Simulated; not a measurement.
**Run report: Ti, geometry relaxation (part 2 of 2)**

The same run, continued: Ti (1 atom in the cell); DFT, PBE, plane waves (420 eV) with PAW, scalar-relativistic, spin-polarised; cutoff 420 eV, 12×12×12 k-mesh, Fermi–Dirac smearing of 0.05 eV, collinear spins. The structure was built on a prototype by a generator; it need not be a known phase.

Log, continued
```
SCF iter   1: F=—  HF=-2498.833046 eV  |F-HF|=—  |Δ(HF+E_count)|=         —  Δρ=7.99e-5 (↑7.99e-5 ↓3.71e-5)  dr2=2.10e-6  dr2_m=2.43e-7  M=0.387 μB ∫|m|=0.387 μB  β_m=0.65  ethr=1.44e-8  ⟨swp⟩=2.3  Hψ=11955  notcnv=0
preconditioner: auto → none  [metal: Δε(μ)=0.005 eV  Ē_g=5.277 eV  σ=0.050 eV  W_gap=0.02  n_scr=0 (ndim 8)  ℏωp=17.3 eV  f_vac=0.000  D(μ)=2.23/eV (n_scr^D=26)]
SCF iter   2: F=—  HF=-2498.833047 eV  |F-HF|=—  |Δ(HF+E_count)|=   7.65e-7  Δρ=5.20e-5 (↑3.47e-5 ↓5.20e-5)  dr2=9.45e-7  dr2_m=7.64e-8  M=0.387 μB ∫|m|=0.387 μB  β_m=0.36  ethr=1.44e-8  ⟨swp⟩=2.0  Hψ=2843  notcnv=0
SCF iter   3: F=—  HF=-2498.833047 eV  |F-HF|=—  |Δ(HF+E_count)|=   8.80e-7  Δρ=2.74e-5 (↑2.17e-5 ↓2.74e-5)  dr2=5.65e-8  dr2_m=8.23e-8  M=0.387 μB ∫|m|=0.388 μB  β_m=0.68  ethr=7.88e-9  ⟨swp⟩=3.0  Hψ=2974  notcnv=0
SCF iter   4: F=—  HF=-2498.833051 eV  |F-HF|=—  |Δ(HF+E_count)|=   3.12e-6  Δρ=1.88e-5 (↑6.73e-6 ↓1.88e-5)  dr2=6.90e-8  dr2_m=2.17e-8  M=0.388 μB ∫|m|=0.388 μB  β_m=0.84  ethr=4.71e-10  ⟨swp⟩=2.0  Hψ=2875  notcnv=0
SCF iter   5: F=—  HF=-2498.833051 eV  |F-HF|=—  |Δ(HF+E_count)|=   6.41e-7  Δρ=1.93e-6 (↑1.93e-6 ↓1.02e-6)  dr2=3.56e-10  dr2_m=2.95e-10  M=0.388 μB ∫|m|=0.388 μB  β_m=0.92  ethr=4.71e-10  ⟨swp⟩=2.0  Hψ=2944  notcnv=0
SCF iter   6: F=-2498.833051 eV  HF=-2498.833051 eV  |F-HF|=7.05e-11  |Δ(HF+E_count)|=  6.22e-10  Δρ=9.58e-7 (↑9.58e-7 ↓6.47e-7)  dr2=3.76e-11  dr2_m=1.06e-10  M=0.388 μB ∫|m|=0.388 μB  ethr=2.96e-12  ⟨swp⟩=1.0  Hψ=5326  notcnv=0
SCF 3 converged in 6 iterations: F = -2498.833051 eV  dr2 = 3.76e-11
relax step   3: F+E_penalty+E_count = -2498.83305115 eV  Δ(F+E_penalty+E_count) = -6.626e-6 eV  max|allowed force component| = 0.000e0 eV/Å  Δτ_max = 0.0000 Å  P = -0.004 GPa  Ω = 18.507 Å³  energy of the carried Pulay correction = +5.091e-5 eV  (6 SCF iters, dr2 threshold 3.07e-8 eV, accepted)
Initial wavefunctions: pseudopotential atomic-orbital guess (no wavefunctions were taken with the density)
iter 1 solved again at ethr=1.33e-9 eV; its pass at ethr=3.10e-3 eV (dr2=1.59e-7 eV) is discarded
SCF iter   1: F=—  HF=-2498.832982 eV  |F-HF|=—  |Δ(HF+E_count)|=         —  Δρ=1.79e-5 (↑1.66e-5 ↓1.79e-5)  dr2=3.31e-8  dr2_m=7.82e-10  M=0.388 μB ∫|m|=0.388 μB  β_m=0.65  ethr=1.33e-9  ⟨swp⟩=3.0  Hψ=15180  notcnv=0
preconditioner: auto → none  [metal: Δε(μ)=0.005 eV  Ē_g=5.278 eV  σ=0.050 eV  W_gap=0.03  n_scr=0 (ndim 8)  ℏωp=17.3 eV  f_vac=0.000  D(μ)=2.23/eV (n_scr^D=26)]
SCF iter   2: F=—  HF=-2498.832982 eV  |F-HF|=—  |Δ(HF+E_count)|=   6.96e-9  Δρ=5.98e-6 (↑5.59e-6 ↓5.98e-6)  dr2=3.21e-9  dr2_m=8.86e-11  M=0.388 μB ∫|m|=0.388 μB  β_m=0.59  ethr=2.76e-10  ⟨swp⟩=2.9  Hψ=3030  notcnv=0
SCF iter   3: F=—  HF=-2498.832982 eV  |F-HF|=—  |Δ(HF+E_count)|=   1.15e-8  Δρ=1.23e-6 (↑1.22e-6 ↓1.23e-6)  dr2=6.59e-10  dr2_m=3.88e-12  M=0.388 μB ∫|m|=0.388 μB  β_m=0.79  ethr=2.68e-11  ⟨swp⟩=2.8  Hψ=2883  notcnv=0
SCF iter   4: F=—  HF=-2498.832982 eV  |F-HF|=—  |Δ(HF+E_count)|=   4.93e-9  Δρ=5.00e-7 (↑4.83e-7 ↓5.00e-7)  dr2=8.35e-11  dr2_m=1.98e-12  M=0.388 μB ∫|m|=0.388 μB  β_m=0.90  ethr=5.49e-12  ⟨swp⟩=2.3  Hψ=2764  notcnv=0
SCF iter   5: F=—  HF=-2498.832982 eV  |F-HF|=—  |Δ(HF+E_count)|=   1.90e-9  Δρ=3.85e-7 (↑3.85e-7 ↓1.62e-7)  dr2=3.60e-11  dr2_m=8.27e-12  M=0.388 μB ∫|m|=0.388 μB  β_m=0.95  ethr=1.00e-12  ⟨swp⟩=3.0  Hψ=2937  notcnv=0
SCF iter   6: F=—  HF=-2498.832982 eV  |F-HF|=—  |Δ(HF+E_count)|=  1.11e-10  Δρ=2.39e-7 (↑1.02e-7 ↓2.39e-7)  dr2=1.82e-11  dr2_m=2.50e-12  M=0.388 μB ∫|m|=0.388 μB  β_m=0.97  ethr=1.00e-12  ⟨swp⟩=2.0  Hψ=2865  notcnv=0
SCF iter   7: F=—  HF=-2498.832982 eV  |F-HF|=—  |Δ(HF+E_count)|=  8.46e-11  Δρ=1.33e-7 (↑5.77e-8 ↓1.33e-7)  dr2=6.71e-12  dr2_m=5.56e-13  M=0.388 μB ∫|m|=0.388 μB  β_m=0.99  ethr=1.00e-12  ⟨swp⟩=1.3  Hψ=1937  notcnv=0
SCF iter   8: F=-2498.832982 eV  HF=-2498.832982 eV  |F-HF|=4.55e-13  |Δ(HF+E_count)|=  1.82e-11  Δρ=1.42e-8 (↑1.42e-8 ↓1.30e-8)  dr2=1.80e-13  dr2_m=8.39e-16  M=0.388 μB ∫|m|=0.388 μB  ethr=1.00e-12  ⟨swp⟩=3.4  Hψ=6595  notcnv=0
SCF 4 converged in 8 iterations: F = -2498.832982 eV  dr2 = 1.80e-13
relax step   4: F+E_penalty+E_count = -2498.83298223 eV  Δ(F+E_penalty+E_count) = +6.892e-5 eV  max|allowed force component| = 0.000e0 eV/Å  Δτ_max = 0.0000 Å  P = +0.006 GPa  Ω = 18.507 Å³  stress off target by 5.79e-3 GPa  SCF on the basis re-selected at this cell (its energy is not comparable with the rows above)  (8 SCF iters)
```

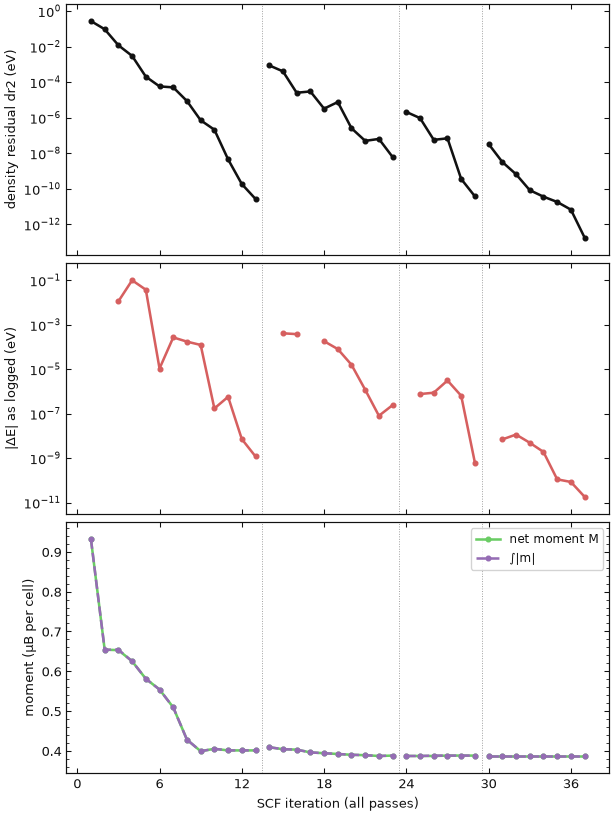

*Convergence of the self-consistent field: density residual dr2, size of the energy change and magnetic moment against the SCF iteration. The dotted lines part the SCF passes of the relaxation: geometry steps, rejected trials and re-solves on a re-selected basis.*

The passes take 13, 10, 6 and 8 iterations. The net moment goes from 0.9 to 0.4 μB per cell.

```
basis re-selected at this cell: Δ(F+E_penalty+E_count) = +6.892e-5 eV, ΔP = +0.010 GPa vs the last step (what re-selecting the basis moved, of the pressure what is left beyond the Pulay correction that the steps carried, after the strain that the cell walked since its last selection, with what the two solves' SCF thresholds leave and, on support functions, any second-order correction that the steps lacked; it is no measure of the basis error at this ecutwfc). This SCF's stress stands 5.79e-3 GPa from its target on what of the cell is left free (relax.cell.stress_tol is 5.00e-2 GPa) and its largest allowed force component is 0.00e0 eV/Å (relax.f_tol is 1.00e-2 eV/Å): within both
SCF converged after 8 iterations
Magnetization: 0.3881 μB (6.1940 up, 5.8060 down)
Absolute magnetization: 0.3881 μB (∫|ρ↑−ρ↓|, with the PAW one-centre terms)
Spin contamination: 0.0012 ħ² per cell (⟨S²⟩ above its minimum at these occupations)
Per-site moments (μB) at R_I (Å): [(0.28573961708268425, 1.0911032910359648)]
Free energy (F): -2498.832982 eV
Harris-Foulkes:  -2498.832982 eV  (|F-HF|=4.55e-13)
Internal energy: -2498.814618 eV  (E = F + TS)
E sigma→0 (E₀):  -2498.823800 eV
Entropy (-TS):   -0.018365 eV (-18.365 meV/atom)
Fermi energy:    12.222153 eV
--- Per-component energies (eV) ---
  E_band       = -167.743302
  E_kinetic    = 273.843355
  E_local      = -892.194820  (includes V_loc(G=0)·N_el)
  E_nonlocal   = 10.227623
  E_hartree    = 367.400241
  E_xc         = -97.135891
  E_vxc        = -121.505838  (∫ρ·V_xc dr)
  E_paw        = -1048.846484  (= ΣΔE_a)
  E_vpaw       = -172.914224  (= ΣTr[D̂ρ^β])
  E_aug_tail   = 0.000103  (compensation charges beyond the density's cutoff)
  E_ewald      = -1112.108745
  E_smearing   = -0.018365  (= −TS)
  E_closure    = -0.000000  (closes the sum)
  Σ components = -2498.832982   (vs F -2498.832982, Δ=0.00e0)
--- Forces (eV/Å), atoms counted from 1 ---
  atom   1  Ti    -0.00000000    -0.00000000     0.00000000
  max |Σ_I F_I| component: 1.54e-32 eV/Å
--- Stress (GPa, compression-positive) ---
        0.005786       0.000000      -0.000000
        0.000000       0.005786      -0.000000
       -0.000000      -0.000000       0.005786
  P = ⅓ Tr σ = 0.0058 GPa (0.058 kbar)
--- Relaxed structure (3 steps of the walk, 3 accepted, 1 SCFs on fresh bases) ---
  F+E_penalty+E_count = -2498.83298223 eV   max|allowed force component| = 0.000e0 eV/Å   (the final SCF, on the basis selected at the relaxed cell)
  cell:  # Å, volume = 18.5066 Å³
    - [2.6450988873599144, 2.5679065925163143e-34, -1.925929944387236e-34]
    - [2.5679065925163143e-34, 2.6450988873599144, 0.0]
    - [-1.925929944387236e-34, 0.0, 2.6450988873599144]
  atoms:
    - { symbol: Ti, position: [0.0, 0.0, 0.0] }
```

Trajectory as extended XYZ (Å, eV, eV/Å), 4 frames, from step=1 to step=4
```
1
Lattice="2.6717 0.0000 0.0000 0.0000 2.6717 0.0000 0.0000 0.0000 2.6717" Properties=species:S:1:pos:R:3:forces:R:3 step=1 energy=-2498.82900 pressure_GPa=-2.22
Ti    0.0000    0.0000    0.0000    0.0000   0.0000   0.0000
1
Lattice="2.6438 0.0000 0.0000 0.0000 2.6438 0.0000 0.0000 0.0000 2.6438" Properties=species:S:1:pos:R:3:forces:R:3 step=2 energy=-2498.83304 pressure_GPa=0.11
Ti    0.0000    0.0000    0.0000    0.0000   0.0000   0.0000
1
Lattice="2.6451 0.0000 0.0000 0.0000 2.6451 0.0000 0.0000 0.0000 2.6451" Properties=species:S:1:pos:R:3:forces:R:3 step=3 energy=-2498.83305 pressure_GPa=-0.00
Ti    0.0000    0.0000    0.0000    0.0000   0.0000   0.0000
1
Lattice="2.6451 0.0000 0.0000 0.0000 2.6451 0.0000 0.0000 0.0000 2.6451" Properties=species:S:1:pos:R:3:forces:R:3 step=4 energy=-2498.83298 pressure_GPa=0.01
Ti    0.0000    0.0000    0.0000    0.0000   0.0000   0.0000
```

This output came from the following input.

Input
```yaml
crystal:
  lattice:
    - [2.6717143674, 0.0, 0.0]
    - [0.0, 2.6717143674, 0.0]
    - [0.0, 0.0, 2.6717143674]
  atoms:
    - { symbol: Ti, position: [0.0, 0.0, 0.0], spin: 1.0 }
hamiltonian:
  xc: pbe
  pseudopotentials:
    kind: paw
    paw:
      Ti: "pseudopotentials/Ti.paw"
basis:
  ecutwfc: 420
  fft_grid_basis: typed
kpoints:
  mp_grid: { grid: [12, 12, 12], shift: [0, 0, 0] }
magnetization:
  spin_polarized: true
scf:
  occupations: { method: fermi_dirac, width: 0.05 }
relax:
  max_steps: 60
  f_tol: 0.01
  cell: {}
```

Launched with:
```bash
dft run input.yaml --threads 2 --pin off --max-ram 6144MiB --backend cpu --events-out ev --progress --plain --runs-dir out
```

Key numbers

| quantity | value |
| --- | --- |
| outcome | converged |
| space group (tolerance 0.01 Å) | Pm-3m (221) |
| electrons treated | 12 |
| free energy | −2498.8330 eV |
| Fermi energy | 12.222 eV |
| net moment of the cell | 0.39 μB |
| integrated absolute moment | 0.39 μB |
| pressure | 0.01 GPa |
| final volume | 18.51 Å³ |
| largest force (length of the vector) at the end | under 0.001 eV/Å |
| final cell | a = 2.645 Å, b = 2.645 Å, c = 2.645 Å, α = 90.00°, β = 90.00°, γ = 90.00° |
| hardware | 2 threads of Arm Neoverse V2, 24 GiB of memory available, shared host |
| wall time | 5 s (CPU time 9.3 s) |
| peak memory | 0.28 GiB |
